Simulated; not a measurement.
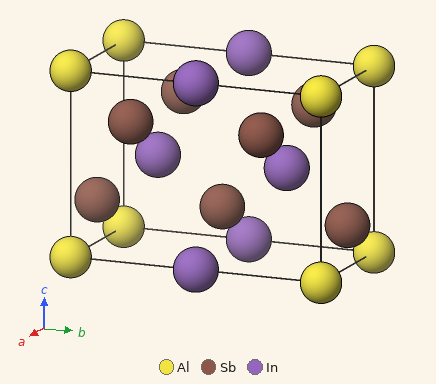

The crystal in a spheres-only representation, seen slightly off an axis. The parallelepiped is the conventional unit cell.

AlIn₃Sb₄, space group Pmm2 (No. 25), a = 4.57 Å, b = 9.13 Å, c = 6.45 Å, α = 90.00°, β = 90.00°, γ = 90.00°.

Level of theory and settings: difference of finished runs, DFT, HSE06, plane waves, PAW, plane-wave cutoff 420 eV.

**Is the electronic structure metallic or gapped?**

A semiconductor at this level, with a gap of 0.72 eV.

The model was built from a structure type filled with these elements by a generator (whether the compound takes this form wasn't checked). Earlier steps of the study may have refined or changed the cell and positions. The program was used for an electronic-structure calculation on it.
